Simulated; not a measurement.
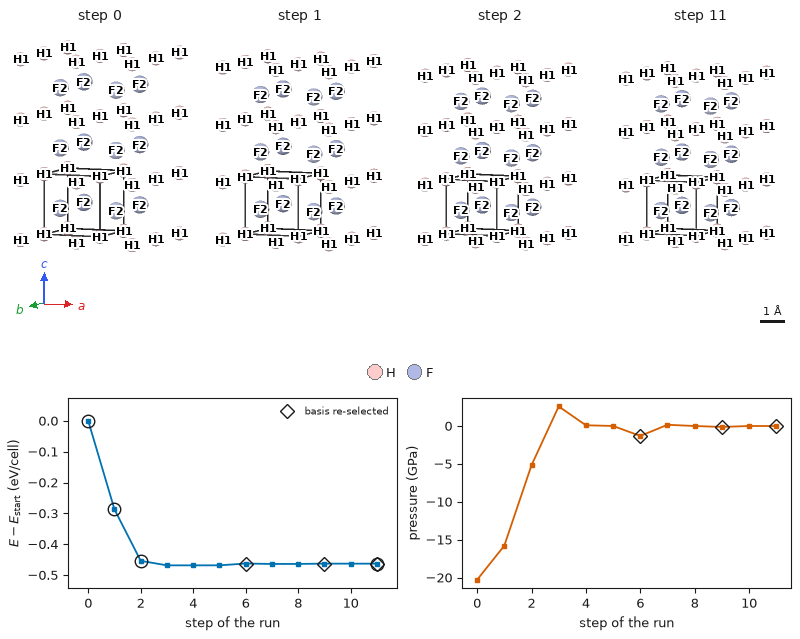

Frames of a relaxation of crystalline HF (built on the CsCl-221 type type), marked on the history of the run. The picture is a ball-and-stick view of the cell of the calculation, repeated 2 × 2 × 3 with one cell outlined, seen from a free direction.

These are results of DFT, PBEsol, plane waves, PAW, not measurements. Settings: plane-wave cutoff 420 eV; k-point mesh 8 × 8 × 8; occupations fermi dirac; smearing width 0.03 eV; no spin polarisation; cell and atoms relaxed; force threshold 0.01 eV/Å; at most 120 steps.

Describe the path.

The energy falls by 0.463 eV per cell of the calculation in 8 accepted moves (11 points after the start). All forces vanish by symmetry, so only the cell relaxes. Pressure: −20.29 GPa at the start and −0.01 GPa at the end. At 3 points the geometry stayed and the basis and grid were re-selected for the new cell (energy shift of 5.8 meV per cell of the calculation at most each time). No atom moves by more than 0.005 Å relative to the cell. The volume changes by −30.7 %, with a = b = c 2.574 → 2.278 Å (−11.5 %). The space group stays Pm-3m (No. 221). Cost: 2.5 s on 2 threads of AMD EPYC 7R43 64-Core Processor (Zen 3) (shared host), peak memory 0.32 GiB. Energy changes below include the shifts from bases selected anew. From step 0 to 1: volume −13.9 %, energy −0.287 eV per cell of the calculation. From step 1 to 2: volume −14.6 %, energy −0.167 eV per cell of the calculation. From step 2 to 11: volume −5.7 %, energy −9.1 meV per cell of the calculation.

```tsv
step	E − E(0), meV/atom	pressure, GPa	volume, Å³/atom	note
0	0.00	-20.29	8.528	
1	-143.57	-15.78	7.341	
2	-226.93	-5.17	6.269	
3	-234.23	2.58	5.853	
4	-234.24	0.09	5.970	
5	-234.20	0.00	5.975	
6	-231.29	-1.31	5.975	same geometry, new basis
7	-231.97	0.16	5.910	
8	-231.93	-0.01	5.917	
9	-231.46	-0.13	5.917	same geometry, new basis
10	-231.50	0.00	5.911	
11	-231.49	-0.01	5.911	same geometry, new basis
```
